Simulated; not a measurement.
This input was run:

```
crystal:
  lattice:
    - [4.4655884521, 0.0, 0.0]
    - [0.0, 4.4655884521, 0.0]
    - [0.0, 0.0, 4.455258556]
  atoms:
    - { symbol: Li, position: [0.0, 0.5, 0.5] }
    - { symbol: Li, position: [0.5, 0.0, 0.5] }
    - { symbol: W, position: [0.0, 0.0, 0.0] }
    - { symbol: O, position: [0.2254060888, 0.2254060888, 0.2402971769] }
    - { symbol: O, position: [0.7745939112, 0.7745939112, 0.2402971769] }
    - { symbol: O, position: [0.2254060888, 0.7745939112, 0.7597028231] }
    - { symbol: O, position: [0.7745939112, 0.2254060888, 0.7597028231] }
kpoints:
  mp_grid: { grid: [6, 6, 6] }
  band_path:
    path:
      - [0.0, 0.0, 0.0]
      - [0.0, 0.5, 0.0]
      - [0.5, 0.5, 0.0]
      - [0.0, 0.0, 0.5]
      - [0.0, 0.5, 0.5]
      - [0.5, 0.5, 0.5]
    npoints: 1
hamiltonian:
  xc: r2scan
  dispersion: rvv10
scf:
  occupations: { method: fermi_dirac, width: 0.03 }
  n_extra_bands: 5
output:
  forces: true
  stress: true
  eigenvalues: true
```

Command:
```bash
dft run input.yaml --threads 4 --pin off --max-ram 4608MiB --backend cpu --events-out ev --progress --plain --runs-dir out
```

What will the density of states look like?

There is a gap; over the k points computed it is 5.39 eV (indirect; the smallest direct gap is 5.49 eV). The upper group of valence states starts about 3.9 eV under the valence-band top, with a gap beneath it; it holds about 24 electrons a cell. Within the window shown, the tallest peak of the filled states lies 3.7 eV under the valence-band top, at about 12 states per eV and cell.

Spin-orbit coupling is left out, which matters for W.

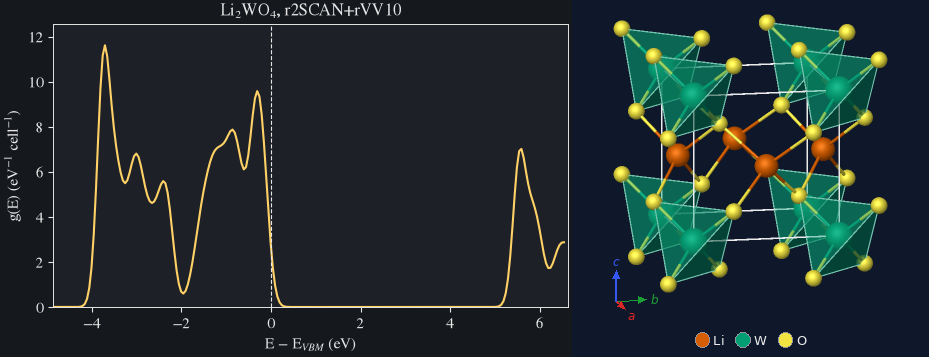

Density of states, beside the structure. Energies are counted from the top of the valence band. The curve is built from the levels of the k mesh with Gaussians 0.3 eV wide, which also blur the band edges.

Time and hardware: the r2SCAN+rVV10 single point behind this (7 atoms in its input) needed 9.1 s (wall time) on 4 threads of Arm Neoverse V2. The host was shared with other jobs. The program was a development build.
